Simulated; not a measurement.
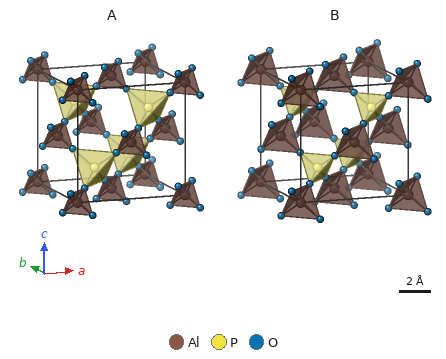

Two geometries of solid AlPO4 (a generated structure, set up in F-43m) (coarse preliminary run), drawn at one scale. One is the start of a relaxation, the other its converged end. Style: polyhedral. Shown: the conventional cell (4 times the calculation's cell), slightly off an axis. Lengths and directions refer to the drawn axes.

Computed with an electronic-structure code, DFT PBE, scalar-relativistic, plane waves, PAW. Settings: plane-wave cutoff 420 eV; k-point mesh 4 × 4 × 4; occupations gaussian; smearing width 0.1 eV; no spin polarisation; cell and atoms relaxed; force threshold 0.04 eV/Å; at most 70 steps.

Question: Which of the two is the end point?

Answer: Structure B is the relaxed one. Over 6 accepted moves (7 points after the start) the energy falls by 4219 meV per atom. Largest force component: 21 eV/Å at the start, 0.00069 eV/Å at the end. Pressure: 55.75 GPa at the start and 0.09 GPa at the end. The SCF was repeated once at an unchanged geometry on a basis and grid sized afresh for the cell, which shifted the energy by 0.1 meV per atom at most. The largest moves relative to the cell, 0.41 Å, are those of O atoms. Al and P stay in place. The drawn cell changes as follows: a = b = c 7.550 → 7.552 Å (0.0 %); the volume changes by +0.1 %. Some distances before and after: Al–O 1.333 → 1.738 Å, O–P 1.937 → 1.532 Å. The space group stays F-43m (No. 216).

Time and hardware: the PBE cell relaxation behind this (6 atoms in its input) took 21 s of wall time on one thread of Arm Neoverse V1, with a peak memory of 0.31 GiB. The command was `dft run input.yaml --threads 1 --pin off --max-ram 2048MiB --backend cpu --events-out ev --progress --plain --runs-dir out`. The host was shared, and the program was a development build.
